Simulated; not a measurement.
Run report: MoWSe$_{4}$, geometry relaxation (part 3 of 3)

The same run, continued: MoWSe$_{4}$ (Pmma, 12 atoms in the cell); DFT, r2SCAN+rVV10, plane waves, PAW, no spin polarisation; cutoff 500 eV, 2×8×4 k-mesh, Fermi–Dirac smearing of 0.02 eV. The structure was built on a prototype by a generator; it need not be a known phase. The geometry comes from this level: pbe-d3bj.

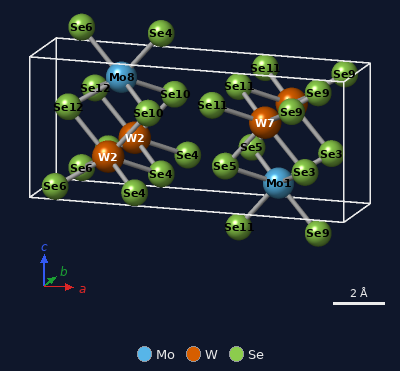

The geometry at step 4 of the log (ball-and-stick view of the cell of the calculation, seen slightly off an axis; bonded neighbours outside the cell are drawn too; atoms are numbered from 1 in the order of the input).

Output, continued:
```
  k-point 2: bands = ["-64.0902", "-64.0902", "-51.0341", "-51.0341", "-36.5390", "-36.5390", "-36.5387", "-36.5387", "-36.5371", "-36.5370", "-36.5364", "-36.5364", "-36.5215", "-36.5214", "-36.5212", "-36.5211", "-36.5189", "-36.5189", "-36.5185", "-36.5184", "-36.5077", "-36.5076", "-36.5076", "-36.5074", "-36.5045", "-36.5045", "-36.5028", "-36.5028", "-36.4902", "-36.4901", "-36.4892", "-36.4892", "-36.4879", "-36.4879", "-36.4874", "-36.4873", "-36.4859", "-36.4857", "-36.4856", "-36.4854", "-36.4713", "-36.4712", "-36.4686", "-36.4685", "-27.7396", "-27.7396", "-27.7052", "-27.7052", "-27.6366", "-27.6366", "-24.4298", "-24.4298", "-24.4190", "-24.4190", "-24.3229", "-24.3229", "-2.7333", "-2.6846", "-2.4189", "-2.3675", "-1.8808", "-1.8791", "-1.5963", "-1.5896", "6.0405", "6.0776", "6.8706", "7.0554", "7.4173", "7.4354", "7.6447", "7.7305", "7.7450", "7.8746", "8.2823", "8.3385", "9.3564", "9.3827", "9.4431", "9.4688", "9.8779", "9.8853", "10.0683", "10.0686", "10.1440", "10.1471", "10.5959", "10.6264", "10.8021", "10.8154", "10.9195", "10.9419", "13.4457", "13.6311", "13.9390", "14.1437", "14.2111", "14.2568", "14.3010", "14.5163", "14.5285", "14.6652", "14.9818", "15.4324", "15.4768", "15.5206", "15.9979", "16.0484", "19.0227", "19.1594", "19.6234"]
  k-point 29: bands = ["-64.0847", "-64.0847", "-51.0215", "-51.0215", "-36.5388", "-36.5388", "-36.5376", "-36.5376", "-36.5358", "-36.5358", "-36.5356", "-36.5356", "-36.5198", "-36.5198", "-36.5192", "-36.5192", "-36.5175", "-36.5175", "-36.5174", "-36.5174", "-36.5082", "-36.5082", "-36.5071", "-36.5071", "-36.5050", "-36.5050", "-36.5048", "-36.5048", "-36.4896", "-36.4896", "-36.4894", "-36.4894", "-36.4887", "-36.4887", "-36.4863", "-36.4863", "-36.4858", "-36.4858", "-36.4851", "-36.4851", "-36.4703", "-36.4703", "-36.4675", "-36.4675", "-27.8053", "-27.8053", "-27.7228", "-27.7228", "-27.6791", "-27.6791", "-24.5111", "-24.5111", "-24.3981", "-24.3981", "-24.3934", "-24.3934", "-1.4554", "-1.4554", "-1.4288", "-1.4288", "-1.2125", "-1.2125", "-1.1625", "-1.1625", "5.2736", "5.2736", "5.6546", "5.6546", "6.5030", "6.5030", "6.5499", "6.5499", "7.5672", "7.5672", "7.5934", "7.5934", "8.6529", "8.6529", "8.7104", "8.7104", "9.5594", "9.5594", "9.5992", "9.5992", "10.7495", "10.7495", "10.7846", "10.7846", "10.8804", "10.8804", "10.9520", "10.9520", "13.8370", "13.8370", "14.1120", "14.1120", "14.3551", "14.3551", "14.6638", "14.6638", "15.5536", "15.5536", "15.6512", "15.6512", "16.1633", "16.1633", "16.3971", "16.3971", "16.7201", "16.7201", "17.7245"]
--- Relaxed structure (5 steps of the walk, 4 accepted, 1 SCFs on fresh bases) ---
  F+E_penalty+E_count = -74544.12474032 eV   max|allowed force component| = 2.403e-3 eV/Å   (the final SCF, on the basis selected at the relaxed cell)
  cell:  # Å, volume = 247.9615 Å³
    - [13.117853241015693, -3.2977219519768435e-33, -3.967184303130038e-34]
    - [-8.474671215516216e-34, 3.3030688102943926, 2.7104412678037526e-18]
    - [-1.7662325333026586e-34, 4.695660409211533e-18, 5.722737531439382]
  atoms:
    - { symbol: Mo, position: [0.75, 0.49999999999999994, 0.16783343601707468] }
    - { symbol: W, position: [0.25, 1.4893758570499265e-20, 0.33446042053459524] }
    - { symbol: Se, position: [0.8767368646602914, 4.953008590861234e-20, 0.3336142169730835] }
    - { symbol: Se, position: [0.37644373134344317, 0.49999999999999994, 0.16673399699691158] }
    - { symbol: Se, position: [0.6232631353397086, 4.953008590861186e-20, 0.3336142169730835] }
    - { symbol: Se, position: [0.12355626865655679, 0.49999999999999994, 0.16673399699691158] }
    - { symbol: W, position: [0.75, -1.4893758570499362e-20, 0.6655395794654048] }
    - { symbol: Mo, position: [0.25, 0.49999999999999994, 0.8321665639829253] }
    - { symbol: Se, position: [0.876443731343443, 0.49999999999999994, 0.8332660030030883] }
    - { symbol: Se, position: [0.3767368646602913, -4.953008590861196e-20, 0.6663857830269163] }
    - { symbol: Se, position: [0.6235562686565569, 0.49999999999999994, 0.8332660030030883] }
    - { symbol: Se, position: [0.1232631353397086, -4.9530085908612535e-20, 0.6663857830269163] }
```

Trajectory as extended XYZ (Å, eV, eV/Å), 6 frames, from step=1 to step=6:
```
12
Lattice="12.7586 0.0000 0.0000 0.0000 3.2788 0.0000 0.0000 0.0000 5.6802" Properties=species:S:1:pos:R:3:forces:R:3 step=1 energy=-74544.04468 pressure_GPa=0.98
Mo    9.5689    1.6394    0.9523    0.0000   0.0000   0.0059
W     3.1896    0.0000    1.8989    0.0000   0.0000   0.0057
Se   11.2484    0.0000    1.8921   -0.2592   0.0000   0.0392
Se    4.8671    1.6394    0.9443   -0.2859   0.0000   0.0392
Se    7.8895    0.0000    1.8921    0.2592   0.0000   0.0392
Se    1.5122    1.6394    0.9443    0.2859   0.0000   0.0392
W     9.5689    0.0000    3.7813    0.0000   0.0000  -0.0057
Mo    3.1896    1.6394    4.7280    0.0000   0.0000  -0.0059
Se   11.2464    1.6394    4.7359   -0.2859   0.0000  -0.0392
Se    4.8691    0.0000    3.7882   -0.2592   0.0000  -0.0392
Se    7.8914    1.6394    4.7359    0.2859   0.0000  -0.0392
Se    1.5102    0.0000    3.7882    0.2592   0.0000  -0.0392
12
Lattice="13.3887 0.0000 0.0000 0.0000 3.3930 0.0000 0.0000 0.0000 5.8782" Properties=species:S:1:pos:R:3:forces:R:3 step=2 energy=-74543.65568 pressure_GPa=-0.39 accepted=F
Mo   10.0415    1.6965    0.9879    0.0000   0.0000   0.0190
W     3.3472    0.0000    1.9674    0.0000   0.0000   0.0229
Se   11.6306    0.0000    1.9643    0.8752   0.0000  -0.0281
Se    4.9270    1.6965    0.9835    0.9708   0.0000  -0.0301
Se    8.4524    0.0000    1.9643   -0.8752   0.0000  -0.0281
Se    1.7673    1.6965    0.9835   -0.9708   0.0000  -0.0301
W    10.0415    0.0000    3.9107    0.0000   0.0000  -0.0229
Mo    3.3472    1.6965    4.8903    0.0000   0.0000  -0.0190
Se   11.6214    1.6965    4.8947    0.9708   0.0000   0.0301
Se    4.9363    0.0000    3.9139    0.8752   0.0000   0.0281
Se    8.4616    1.6965    4.8947   -0.9708   0.0000   0.0301
Se    1.7581    0.0000    3.9139   -0.8752   0.0000   0.0281
12
Lattice="13.0656 0.0000 0.0000 0.0000 3.3046 0.0000 0.0000 0.0000 5.7254" Properties=species:S:1:pos:R:3:forces:R:3 step=3 energy=-74544.12218 pressure_GPa=-0.01
Mo    9.7992    1.6523    0.9608    0.0000   0.0000  -0.0010
W     3.2664    0.0000    1.9149    0.0000   0.0000   0.0005
Se   11.4611    0.0000    1.9097   -0.0055   0.0000   0.0065
Se    4.9246    1.6523    0.9544   -0.0091   0.0000   0.0057
Se    8.1374    0.0000    1.9097    0.0055   0.0000   0.0065
Se    1.6082    1.6523    0.9544    0.0091   0.0000   0.0057
W     9.7992    0.0000    3.8105    0.0000   0.0000  -0.0005
Mo    3.2664    1.6523    4.7646    0.0000   0.0000   0.0010
Se   11.4575    1.6523    4.7710   -0.0091   0.0000  -0.0057
Se    4.9283    0.0000    3.8157   -0.0055   0.0000  -0.0065
Se    8.1410    1.6523    4.7710    0.0091   0.0000  -0.0057
Se    1.6045    0.0000    3.8157    0.0055   0.0000  -0.0065
12
Lattice="13.1064 0.0000 0.0000 0.0000 3.3031 0.0000 0.0000 0.0000 5.7227" Properties=species:S:1:pos:R:3:forces:R:3 step=4 energy=-74544.12271 pressure_GPa=0.04
Mo    9.8298    1.6515    0.9605    0.0000   0.0000  -0.0016
W     3.2766    0.0000    1.9140    0.0000   0.0000  -0.0006
Se   11.4921    0.0000    1.9091    0.0037   0.0000   0.0021
Se    4.9352    1.6515    0.9541    0.0018   0.0000   0.0016
Se    8.1675    0.0000    1.9091   -0.0037   0.0000   0.0021
Se    1.6180    1.6515    0.9541   -0.0018   0.0000   0.0016
W     9.8298    0.0000    3.8087    0.0000   0.0000   0.0006
Mo    3.2766    1.6515    4.7622    0.0000   0.0000   0.0016
Se   11.4884    1.6515    4.7687    0.0018   0.0000  -0.0016
Se    4.9389    0.0000    3.8136    0.0037   0.0000  -0.0021
Se    8.1712    1.6515    4.7687   -0.0018   0.0000  -0.0016
Se    1.6143    0.0000    3.8136   -0.0037   0.0000  -0.0021
12
Lattice="13.1179 0.0000 0.0000 0.0000 3.3031 0.0000 0.0000 0.0000 5.7227" Properties=species:S:1:pos:R:3:forces:R:3 step=5 energy=-74544.12271 pressure_GPa=0.02
Mo    9.8384    1.6515    0.9605    0.0000   0.0000  -0.0010
W     3.2795    0.0000    1.9140    0.0000   0.0000  -0.0004
Se   11.5009    0.0000    1.9092    0.0023   0.0000   0.0004
Se    4.9381    1.6515    0.9542    0.0017   0.0000   0.0001
Se    8.1759    0.0000    1.9092   -0.0023   0.0000   0.0004
Se    1.6208    1.6515    0.9542   -0.0017   0.0000   0.0001
W     9.8384    0.0000    3.8087    0.0000   0.0000   0.0004
Mo    3.2795    1.6515    4.7623    0.0000   0.0000   0.0010
Se   11.4971    1.6515    4.7686    0.0017   0.0000  -0.0001
Se    4.9420    0.0000    3.8136    0.0023   0.0000  -0.0004
Se    8.1797    1.6515    4.7686   -0.0017   0.0000  -0.0001
Se    1.6169    0.0000    3.8136   -0.0023   0.0000  -0.0004
12
Lattice="13.1179 0.0000 0.0000 0.0000 3.3031 0.0000 0.0000 0.0000 5.7227" Properties=species:S:1:pos:R:3:forces:R:3 step=6 energy=-74544.12474 pressure_GPa=0.02
Mo    9.8384    1.6515    0.9605    0.0000   0.0000  -0.0010
W     3.2795    0.0000    1.9140    0.0000   0.0000  -0.0004
Se   11.5009    0.0000    1.9092    0.0024   0.0000   0.0004
Se    4.9381    1.6515    0.9542    0.0018   0.0000   0.0001
Se    8.1759    0.0000    1.9092   -0.0024   0.0000   0.0004
Se    1.6208    1.6515    0.9542   -0.0018   0.0000   0.0001
W     9.8384    0.0000    3.8087    0.0000   0.0000   0.0004
Mo    3.2795    1.6515    4.7623    0.0000   0.0000   0.0010
Se   11.4971    1.6515    4.7686    0.0018   0.0000  -0.0001
Se    4.9420    0.0000    3.8136    0.0024   0.0000  -0.0004
Se    8.1797    1.6515    4.7686   -0.0018   0.0000  -0.0001
Se    1.6169    0.0000    3.8136   -0.0024   0.0000  -0.0004
```

This output came from the following input.

The input:
```yaml
crystal:
  lattice:
    - [12.7585645022, 0.0, 0.0]
    - [0.0, 3.2787676133, 0.0]
    - [0.0, 0.0, 5.6802482517]
  atoms:
    - { symbol: Mo, position: [0.75, 0.5, 0.1676448779] }
    - { symbol: W, position: [0.25, 0.0, 0.3343055505] }
    - { symbol: Se, position: [0.8816326924, 0.0, 0.3330991874] }
    - { symbol: Se, position: [0.3814783687, 0.5, 0.1662488476] }
    - { symbol: Se, position: [0.6183673076, 0.0, 0.3330991874] }
    - { symbol: Se, position: [0.1185216313, 0.5, 0.1662488476] }
    - { symbol: W, position: [0.75, 0.0, 0.6656944495] }
    - { symbol: Mo, position: [0.25, 0.5, 0.8323551221] }
    - { symbol: Se, position: [0.8814783687, 0.5, 0.8337511524] }
    - { symbol: Se, position: [0.3816326924, 0.0, 0.6669008126] }
    - { symbol: Se, position: [0.6185216313, 0.5, 0.8337511524] }
    - { symbol: Se, position: [0.1183673076, 0.0, 0.6669008126] }
kpoints:
  mp_grid: { grid: [2, 8, 4] }
hamiltonian:
  xc: r2scan
  dispersion: rvv10
scf:
  occupations: { method: fermi_dirac, width: 0.02 }
relax:
  f_tol: 0.005
  cell: {}
```

Summary:

```json
{"quantity": "outcome", "value": "converged"}
{"quantity": "space group (tolerance 0.01 Å)", "value": "Pmma (51)"}
{"quantity": "electrons treated", "value": "184"}
{"quantity": "free energy", "value": "−74544.1247 eV"}
{"quantity": "Fermi energy", "value": "12.629 eV"}
{"quantity": "gap on the k-point mesh", "value": "1.06 eV"}
{"quantity": "pressure", "value": "0.02 GPa"}
{"quantity": "final volume", "value": "247.96 Å³"}
{"quantity": "largest force (length of the vector) at the end", "value": "0.002 eV/Å"}
{"quantity": "final cell", "value": "a = 13.118 Å, b = 3.303 Å, c = 5.723 Å, α = 90.00°, β = 90.00°, γ = 90.00°"}
{"quantity": "hardware", "value": "1 × NVIDIA H100 80GB HBM3, 2 threads of AMD EPYC (Zen 3), 144 GiB of memory available, shared host"}
{"quantity": "wall time", "value": "28 s (CPU time 46 s)"}
{"quantity": "peak memory", "value": "1.3 GiB"}
```

Spin–orbit coupling is left out, which matters for W.
